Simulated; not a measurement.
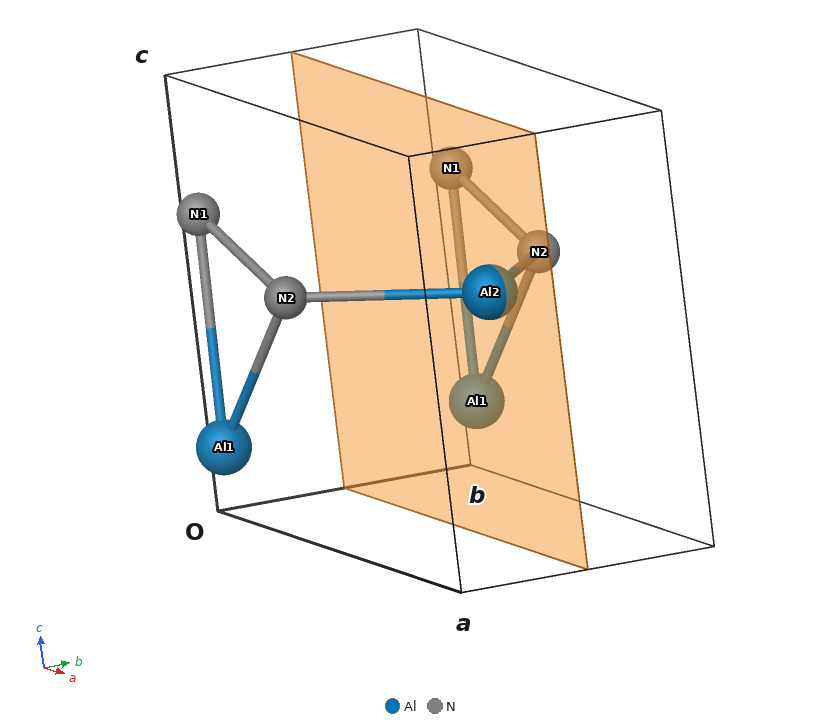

For AlN, the geometry relaxed with the program, DFT PBE, scalar-relativistic, plane waves, PAW; the starting structure was generated, so it need not be a known form of this composition: the shaded plane is a symmetry element of the crystal. The drawing is computed from the coordinates (standard cell, symmetry found to 0.002 Å).

a = 3.886 Å, b = 2.977 Å, c = 4.177 Å, α = 90.00°, β = 101.67°, γ = 90.00°.

```json
{"atom": "Al1", "x": "0.0594", "y": "0.0000", "z": "0.1573"}
{"atom": "Al2", "x": "0.7246", "y": "0.5000", "z": "0.5847"}
{"atom": "N1", "x": "0.0707", "y": "0.0000", "z": "0.6938"}
{"atom": "N2", "x": "0.4013", "y": "0.0000", "z": "0.5642"}
```

**Is it a mirror or a glide plane, and what is the operation?**

It is a mirror plane, parallel to (0 1 0), through (1/2, 1/2, 1/2): x, y, z → x, −y+1, z.

**Onto which atom does it carry each atom (up to whole multiples of a, b and c)?**

Al1 → Al1, Al2 → Al2, N1 → N1, N2 → N2.

**What is the crystal's space group?**

Pm, No. 6.

Time and hardware: the PBE cell relaxation behind this (4 atoms in its input) took 6.1 min of wall time on one thread of Arm Neoverse V1, with a peak memory of 0.75 GiB. The host was shared, so the time is rough. The program was a development build.
